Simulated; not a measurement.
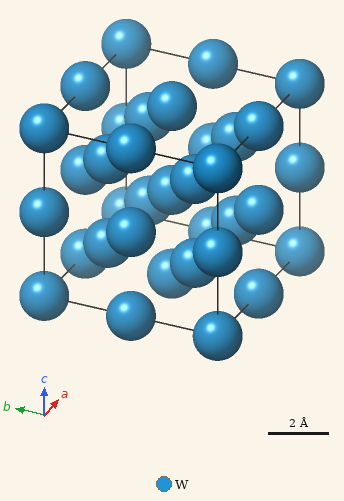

Starting frame of a dynamics run of a 16-atom cell of W. The cell was cut from the bcc crystal. Style: spheres-only. Shown: the simulation cell, from a free direction.

Level of theory: DFT LDA, scalar-relativistic, plane waves, PAW.

Input file:
```yaml
accuracy: low
crystal:
  lattice:
    - [6.423625, 0.0, 0.0]
    - [0.0, 6.423625, 0.0]
    - [0.0, 0.0, 6.423625]
  atoms:
    - { symbol: W, position: [0.0, 0.0, 0.0] }
    - { symbol: W, position: [0.5, 0.0, 0.0] }
    - { symbol: W, position: [0.0, 0.5, 0.0] }
    - { symbol: W, position: [0.0, 0.0, 0.5] }
    - { symbol: W, position: [0.25, 0.25, 0.25] }
    - { symbol: W, position: [0.5, 0.5, 0.0] }
    - { symbol: W, position: [0.5, 0.0, 0.5] }
    - { symbol: W, position: [0.75, 0.25, 0.25] }
    - { symbol: W, position: [0.0, 0.5, 0.5] }
    - { symbol: W, position: [0.25, 0.75, 0.25] }
    - { symbol: W, position: [0.25, 0.25, 0.75] }
    - { symbol: W, position: [0.5, 0.5, 0.5] }
    - { symbol: W, position: [0.75, 0.75, 0.25] }
    - { symbol: W, position: [0.75, 0.25, 0.75] }
    - { symbol: W, position: [0.25, 0.75, 0.75] }
    - { symbol: W, position: [0.75, 0.75, 0.75] }
basis:
  ecutwfc: 420.0
kpoints:
  mp_grid: { grid: [2, 2, 2] }
hamiltonian:
  xc: lda
scf:
  occupations: { method: fermi_dirac, width: 0.17 }
  lower_state_search: "off"
md:
  timestep: 3
  n_steps: 180
  ensemble: nvt_langevin
  temperature: 2000.0
  initial_velocities: maxwell_boltzmann
  seed: 709088
  friction: 0.02
```

Run as
```bash
dft run input.yaml --threads 2 --pin off --max-ram 5120MiB --backend cpu --events-out ev --progress --plain --runs-dir out
```

What does the trajectory do?

Answer. The mean temperature in the second half is 2166 K (standard deviation 430 K). The potential energy still changes at the end, so equilibrium isn't shown. The potential energy in the second half lies on average 283 meV per atom above the first frame. In the second half of the run the atoms are, in the root-mean-square, this far from where they began (common drift taken out): W 0.23 Å. That is small against the typical shortest distance between atoms in the first frame, about 2.8 Å: the atoms vibrate about their sites and the arrangement holds.

Along the run (each row but the first and the last is the mean over the interval that it begins):

| time (fs) | potential energy (meV/atom) | T (K) |
| --- | --- | --- |
| 0.0 | 0.0 | 1875 |
| 54.0 | 201.2 | 1821 |
| 108.0 | 218.6 | 1681 |
| 162.0 | 211.8 | 2478 |
| 216.0 | 282.6 | 2135 |
| 270.0 | 333.9 | 1992 |
| 324.0 | 326.0 | 1955 |
| 378.0 | 245.4 | 2649 |
| 432.0 | 289.6 | 1859 |
| 486.0 | 222.6 | 2335 |
| 540.0 | 209.0 | 2848 |

The paths of the atoms, magnified 2 times:

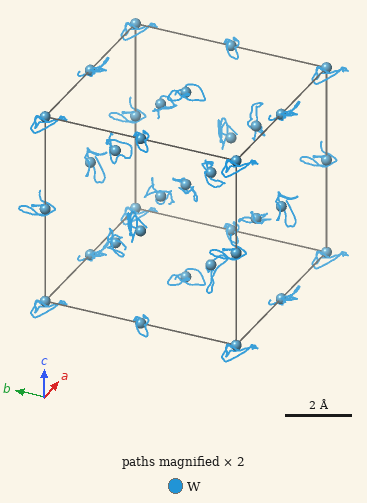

Limits of the set-up: the k-point mesh may be coarse for a cell with partly filled bands; the program's low-accuracy preset was used.

Cost: 12 min on 2 threads of Intel(R) Xeon(R) Platinum 8488C (Sapphire Rapids) (shared host), peak memory 0.94 GiB.
